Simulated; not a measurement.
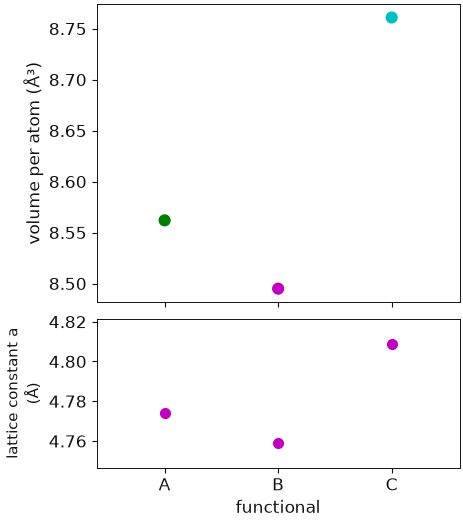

Plotted: volume per atom by functional, with the lattice constant a below, for Al₂O₃. The labels are replaced by letters. In alphabetical order the cases are: PBE; PBEsol; r2SCAN.

Computed with an electronic-structure code: relaxed lattice of one prototype by several density functionals, zero stress, symmetry kept, spin-unpolarised plane waves.

```csv
setting,value
prototype,corundum host
atoms in cell,10
periodic directions,3
```

### Which letter stands for which functional?

A: PBEsol (8.562 Å³); B: r2SCAN (8.495 Å³); C: PBE (8.761 Å³).

Cost: 3 timed runs behind this (inputs of 10 atoms) took 5.6 to 24 s of wall time each, on 2 threads of AMD EPYC 7R13 (Zen 3). The machines were shared, and the program was a development build.
